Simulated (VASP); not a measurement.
**Geometry relaxation, with input and output: AlN**

- system: AlN (F-43m, 2 atoms in the cell)
- method: DFT, PBEsol, plane waves, PAW (VASP 6.6.1)

The structure was built on a prototype by a generator. The geometry comes from this level: PBE.

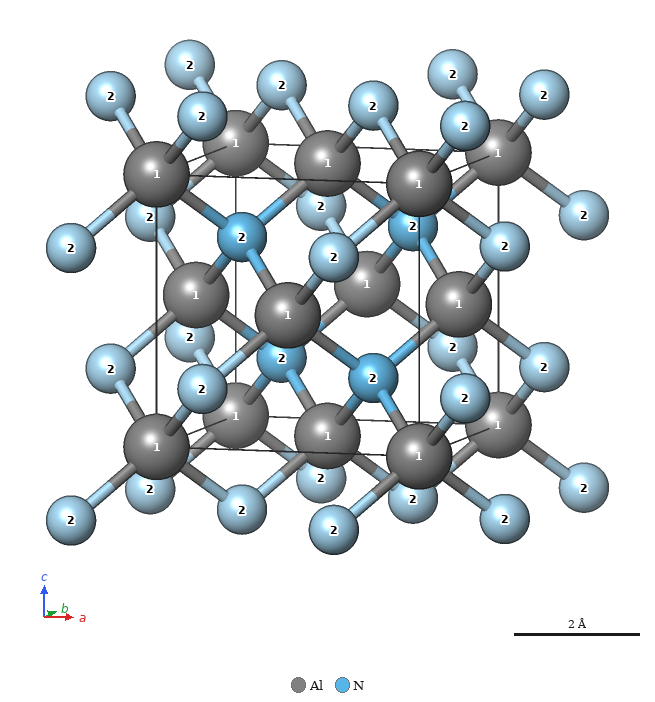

Figure 1. The starting structure (ball-and-stick view of the cell 4 times as large as that of the calculation, set on its symmetry axes, seen slightly off an axis; neighbours outside the cell are drawn fainter; atoms are numbered from 1 in the order of the input). Near neighbours in the crystal (not all of them lie inside the picture): Al has 4 N at 1.91 Å; N has 4 Al at 1.91 Å.

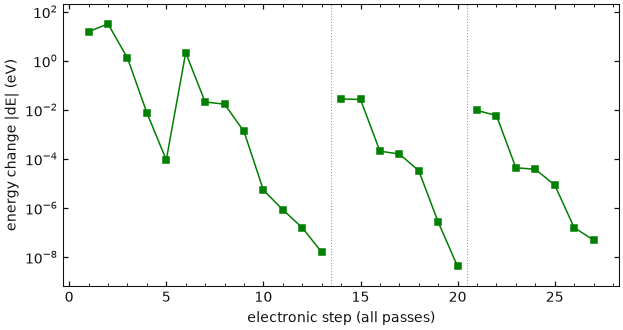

Figure 2. Convergence of the self-consistent field: energy change |dE| against the electronic step. Each stretch between dotted lines is the SCF of one geometry step of a relaxation. The 3 ionic steps take 7 to 13 electronic steps each. The density is held fixed in the first few steps, and dE rises again when its update begins.

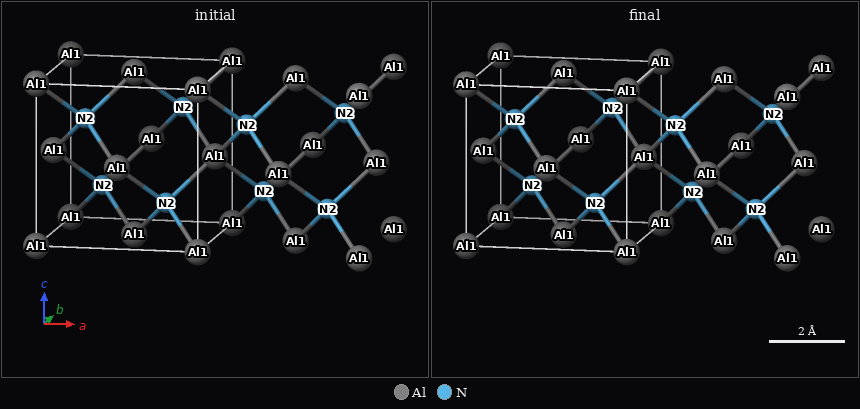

Figure 3. Before (left) and after (right) the relaxation, at one scale (ball-and-stick view of the cell 4 times as large as that of the calculation, set on its symmetry axes, repeated 2 × 1 × 1, seen slightly off an axis). No atom moves by more than 0.005 Å relative to the cell. The drawn cell changes as follows: a = b = c 4.403 → 4.377 Å (−0.6 %); the volume changes by −1.8 %. Among the contacts that change: Al1–N2 1.907 → 1.895 Å. The space group stays F-43m (No. 216). (Atoms are counted from 1 in the order of the input.)

These pictures come from the run below.

## INCAR
```
ENCUT = 600.000000
SIGMA = 0.020000
EDIFF = 1.00e-07
EDIFFG = -5.00e-03
GGA = PS
PREC = Accurate
IBRION = 2
ISIF = 3
ISMEAR = -1
NBANDS = 11
NELM = 120
NSW = 40
LASPH = .TRUE.
LCHARG = .FALSE.
LWAVE = .FALSE.
LREAL = .FALSE.
```

## KPOINTS
```
KPOINTS created by Atomic Simulation Environment
0
Gamma
10 10 10
0 0 0
```

## POSCAR
```
Al N
 1.0000000000000000
    -0.0000000000000000    2.2015394247564495    2.2015394247564495
     2.2015394247564495   -0.0000000000000000    2.2015394247564495
     2.2015394247564495    2.2015394247564495   -0.0000000000000000
 Al  N
   1   1
Cartesian
  0.0000000000000000  0.0000000000000000  0.0000000000000000
  1.1007697123782247  1.1007697123782247  1.1007697123782247
```

## OSZICAR
```
N       E                     dE             d eps       ncg     rms          rms(c)
DAV:   1     0.154938463164E+02    0.15494E+02   -0.40440E+03  1034   0.673E+02
DAV:   2    -0.164765759145E+02   -0.31970E+02   -0.29638E+02  1261   0.154E+02
DAV:   3    -0.177883970586E+02   -0.13118E+01   -0.13086E+01  1288   0.294E+01
DAV:   4    -0.177960449893E+02   -0.76479E-02   -0.76472E-02  1184   0.240E+00
DAV:   5    -0.177961366633E+02   -0.91674E-04   -0.91673E-04  1256   0.261E-01    0.816E+00
DAV:   6    -0.156487426818E+02    0.21474E+01   -0.10873E+01  1274   0.169E+01    0.279E+00
DAV:   7    -0.156276784617E+02    0.21064E-01   -0.14288E-01  1166   0.297E+00    0.197E+00
DAV:   8    -0.156105491160E+02    0.17129E-01   -0.28863E-02  1154   0.169E+00    0.562E-01
DAV:   9    -0.156092207675E+02    0.13283E-02   -0.36272E-03  1264   0.394E-01    0.227E-01
DAV:  10    -0.156092262067E+02   -0.54392E-05   -0.32128E-04  1163   0.121E-01    0.183E-02
DAV:  11    -0.156092270626E+02   -0.85595E-06   -0.25799E-06  1253   0.142E-02    0.148E-02
DAV:  12    -0.156092269039E+02    0.15871E-06   -0.49561E-07  1169   0.577E-03    0.236E-03
DAV:  13    -0.156092268879E+02    0.16034E-07   -0.81152E-08   712   0.160E-03
   1 F= -.15609227E+02 E0= -.15609227E+02  d E =-.156092E+02
       N       E                     dE             d eps       ncg     rms          rms(c)
DAV:   1    -0.156371799801E+02   -0.27953E-01   -0.63412E-01  1142   0.567E+00    0.113E+00
DAV:   2    -0.156104784526E+02    0.26702E-01   -0.13113E-01  1133   0.207E+00    0.284E-01
DAV:   3    -0.156102710839E+02    0.20737E-03   -0.34745E-03  1136   0.478E-01    0.894E-02
DAV:   4    -0.156101111133E+02    0.15997E-03   -0.10903E-04  1224   0.671E-02    0.484E-02
DAV:   5    -0.156100777063E+02    0.33407E-04   -0.31756E-05  1175   0.368E-02    0.228E-02
DAV:   6    -0.156100779748E+02   -0.26849E-06   -0.40604E-07  1211   0.518E-03    0.783E-03
DAV:   7    -0.156100779790E+02   -0.41616E-08   -0.30811E-07   892   0.300E-03
   2 F= -.15610078E+02 E0= -.15610078E+02  d E =-.851091E-03
       N       E                     dE             d eps       ncg     rms          rms(c)
DAV:   1    -0.156195466310E+02   -0.94687E-02   -0.13873E-01  1145   0.262E+00    0.534E-01
DAV:   2    -0.156136294776E+02    0.59172E-02   -0.30334E-02  1136   0.990E-01    0.128E-01
DAV:   3    -0.156135855827E+02    0.43895E-04   -0.71056E-04  1130   0.218E-01    0.406E-02
DAV:   4    -0.156135474049E+02    0.38178E-04   -0.24154E-05  1216   0.316E-02    0.209E-02
DAV:   5    -0.156135387153E+02    0.86896E-05   -0.67490E-06  1181   0.167E-02    0.105E-02
DAV:   6    -0.156135385546E+02    0.16073E-06   -0.87627E-08   934   0.244E-03    0.307E-03
DAV:   7    -0.156135385051E+02    0.49520E-07   -0.80204E-08   640   0.167E-03
   3 F= -.15613539E+02 E0= -.15613539E+02  d E =-.431162E-02
```

## Parts of OUTCAR
```
k-points           NKPTS =     47   k-points in BZ     NKDIM =     47   number of bands    NBANDS=     11

   NELECT =       8.0000    total number of electrons

   dimension x,y,z NGX =    28 NGY =   28 NGZ =   28
   dimension x,y,z NGXF=    56 NGYF=   56 NGZF=   56

  energy-cutoff  :      600.00
  volume of cell :       20.96
      direct lattice vectors                 reciprocal lattice vectors
    -0.000000000  2.188260285  2.188260285    -0.228492014  0.228492014  0.228492014
     2.188260285  0.000000000  2.188260285     0.228492014 -0.228492014  0.228492014
     2.188260285  2.188260285 -0.000000000     0.228492014  0.228492014 -0.228492014

 k-points in reciprocal lattice and weights: KPOINTS created by Atomic Simulation Env
   0.00000000  0.00000000  0.00000000       0.001
   0.10000000  0.00000000  0.00000000       0.008
   0.20000000  0.00000000  0.00000000       0.008
   0.30000000  0.00000000  0.00000000       0.008
   0.40000000  0.00000000  0.00000000       0.008
   0.50000000  0.00000000  0.00000000       0.004
   0.10000000  0.10000000  0.00000000       0.006
   0.20000000  0.10000000  0.00000000       0.024
   0.30000000  0.10000000  0.00000000       0.024
   0.40000000  0.10000000  0.00000000       0.024
   0.50000000  0.10000000  0.00000000       0.024
  -0.40000000  0.10000000  0.00000000       0.024
  -0.30000000  0.10000000  0.00000000       0.024
  -0.20000000  0.10000000  0.00000000       0.024
  -0.10000000  0.10000000  0.00000000       0.012
   0.20000000  0.20000000  0.00000000       0.006
   0.30000000  0.20000000  0.00000000       0.024
   0.40000000  0.20000000  0.00000000       0.024
   0.50000000  0.20000000  0.00000000       0.024
  -0.40000000  0.20000000  0.00000000       0.024
  -0.30000000  0.20000000  0.00000000       0.024
  -0.20000000  0.20000000  0.00000000       0.012
   0.30000000  0.30000000  0.00000000       0.006
   0.40000000  0.30000000  0.00000000       0.024
   0.50000000  0.30000000  0.00000000       0.024
  -0.40000000  0.30000000  0.00000000       0.024
  -0.30000000  0.30000000  0.00000000       0.012
   0.40000000  0.40000000  0.00000000       0.006
   0.50000000  0.40000000  0.00000000       0.024
  -0.40000000  0.40000000  0.00000000       0.012
   0.50000000  0.50000000  0.00000000       0.003
   0.30000000  0.20000000  0.10000000       0.024
   0.40000000  0.20000000  0.10000000       0.048
   0.50000000  0.20000000  0.10000000       0.048
  -0.40000000  0.20000000  0.10000000       0.024
   0.40000000  0.30000000  0.10000000       0.024
   0.50000000  0.30000000  0.10000000       0.048
  -0.40000000  0.30000000  0.10000000       0.048
  -0.30000000  0.30000000  0.10000000       0.048
  -0.20000000  0.30000000  0.10000000       0.024
   0.50000000  0.40000000  0.10000000       0.024
  -0.40000000  0.40000000  0.10000000       0.048
  -0.30000000  0.40000000  0.10000000       0.024
  -0.40000000  0.50000000  0.10000000       0.012
  -0.40000000  0.40000000  0.20000000       0.024
  -0.30000000  0.40000000  0.20000000       0.024
  -0.30000000  0.50000000  0.20000000       0.012

 E-fermi :   6.3429

 k-point     1 :       0.0000    0.0000    0.0000
  band No.  band energies     occupation
      1      -9.1021      2.00000
      2       5.8227      2.00000
      3       5.8227      2.00000
      4       5.8227      2.00000
      5       9.9044      0.00000
      6      18.2344      0.00000
      7      18.2344      0.00000
      8      18.2344      0.00000
      9      23.3636      0.00000
     10      23.3636      0.00000
     11      24.7045      0.00000

 k-point     2 :       0.1000    0.0000    0.0000
  band No.  band energies     occupation
      1      -8.9550      2.00000
      2       5.0024      2.00000
      3       5.7708      2.00000
      4       5.7708      2.00000
      5      10.5701      0.00000
      6      17.8439      0.00000
      7      18.3680      0.00000
      8      18.3680      0.00000
      9      22.0923      0.00000
     10      22.0923      0.00000
     11      23.8982      0.00000

 k-point     3 :       0.2000    0.0000    0.0000
  band No.  band energies     occupation
      1      -8.5361      2.00000
      2       3.3901      2.00000
      3       5.6415      2.00000
      4       5.6415      2.00000
      5      11.6904      0.00000
      6      17.0427      0.00000
      7      18.2975      0.00000
      8      18.2975      0.00000
      9      21.5590      0.00000
     10      21.5590      0.00000
     11      23.0273      0.00000

 k-point     4 :       0.3000    0.0000    0.0000
  band No.  band energies     occupation
      1      -7.9264      2.00000
      2       1.7387      2.00000
      3       5.4935      2.00000
      4       5.4935      2.00000
      5      12.5201      0.00000
      6      16.2876      0.00000
      7      17.6372      0.00000
      8      17.6372      0.00000
      9      22.6116      0.00000
     10      22.6116      0.00000
     11      22.8390      0.00000

 k-point     5 :       0.4000    0.0000    0.0000
  band No.  band energies     occupation
      1      -7.3145      2.00000
      2       0.4476      2.00000
      3       5.3819      2.00000
      4       5.3819      2.00000
      5      12.9368      0.00000
      6      15.7517      0.00000
      7      17.0404      0.00000
      8      17.0404      0.00000
      9      23.2561      0.00000
     10      24.4276      0.00000
     11      24.4276      0.00000

 [... the levels of 41 k-points are left out ...]

 k-point    47 :      -0.3000    0.5000    0.2000
  band No.  band energies     occupation
      1      -6.3427      2.00000
      2       1.7266      2.00000
      3       2.7047      2.00000
      4       3.1723      2.00000
      5      11.4268      0.00000
      6      16.5173      0.00000
      7      18.0472      0.00000
      8      18.3161      0.00000
      9      22.5543      0.00000
     10      25.0990      0.00000
     11      30.4533      0.00000

  Total       -0.0004840     -0.0004840     -0.0004840      0.0000000     -0.0000000      0.0000000
  in kB       -0.0370028     -0.0370028     -0.0370028      0.0000000     -0.0000000      0.0000000
  external PRESSURE =      -0.0370028 kB  Pullay stress =       0.0000000 kB

 POSITION                                       TOTAL-FORCE (eV/Angst)
 -----------------------------------------------------------------------------------
      0.00000      0.00000     -0.00000        -0.000000     -0.000000     -0.000000
      1.09413      1.09413      1.09413         0.000000      0.000000      0.000000
 -----------------------------------------------------------------------------------
    total drift:                                0.000000      0.000000      0.000000

  FREE ENERGIE OF THE ION-ELECTRON SYSTEM (eV)
  ---------------------------------------------------
  free  energy   TOTEN  =       -15.6135385051 eV

  energy  without entropy=      -15.6135385051  energy(sigma->0) =      -15.61353851
```

## CONTCAR
```
Al N
   1.00000000000000
    -0.0000000000000000    2.1882602845225607    2.1882602845225607
     2.1882602845225607    0.0000000000000000    2.1882602845225607
     2.1882602845225607    2.1882602845225607   -0.0000000000000000
  Al              N
     1     1
Direct
     0.0000000000000000    0.0000000000000000    0.0000000000000000
     0.2500000000000000    0.2500000000000000    0.2500000000000000

  0.00000000E+00  0.00000000E+00  0.00000000E+00
  0.00000000E+00  0.00000000E+00  0.00000000E+00
```

## Summary

```json
{"quantity": "outcome", "value": "converged"}
{"quantity": "space group (tolerance 0.01 Å)", "value": "F-43m (216)"}
{"quantity": "electrons treated", "value": "8"}
{"quantity": "free energy", "value": "−15.6135 eV"}
{"quantity": "Fermi energy", "value": "6.343 eV"}
{"quantity": "pressure", "value": "0.00 GPa"}
{"quantity": "final volume", "value": "20.96 Å³"}
{"quantity": "largest force (length of the vector) at the end", "value": "under 0.001 eV/Å"}
{"quantity": "final cell", "value": "a = 3.095 Å, b = 3.095 Å, c = 3.095 Å, α = 60.00°, β = 60.00°, γ = 60.00°"}
```
